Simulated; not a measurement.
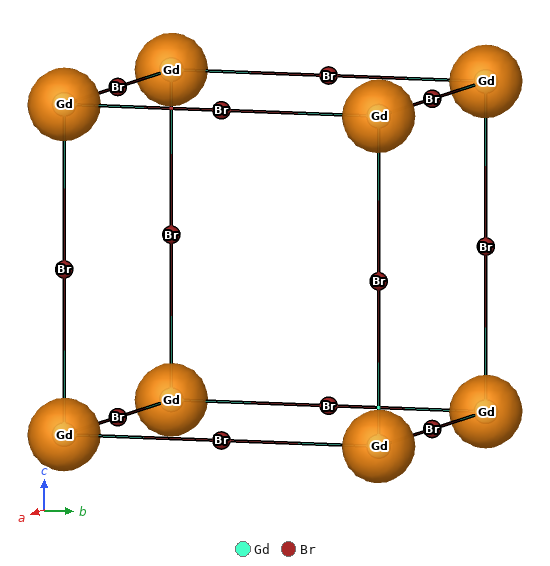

Figure 1: GdBr$_{3}$. Isosurface of the magnetisation density (up minus down) at +2 e/Å³ (orange), seen slightly off an axis. Sticks mark near contacts.

Space group Pm-3m; started from the ReO3 prototype, which need not be the ambient phase; spin-polarised.

These are results of an electronic-structure code, DFT r2SCAN, scalar-relativistic, plane waves, PAW, not measurements.

Core electrons are frozen (PAW), and the valence fields are smoothed inside the atomic spheres.

> Describe the spin distribution.

The spin density sits on Gd: +7.0 μB in one cell of 4 atoms: parallel moments, as they must be, since the calculation's own cell holds one magnetic site. The cell of the calculation (4 atoms) carries 7.0 μB of net spin moment.

The r2SCAN single point behind this (4 atoms in its input) took 25 s on 2 threads of Arm Neoverse V2, with a peak memory of 0.96 GiB. The host was shared with other jobs. The program was a development build.
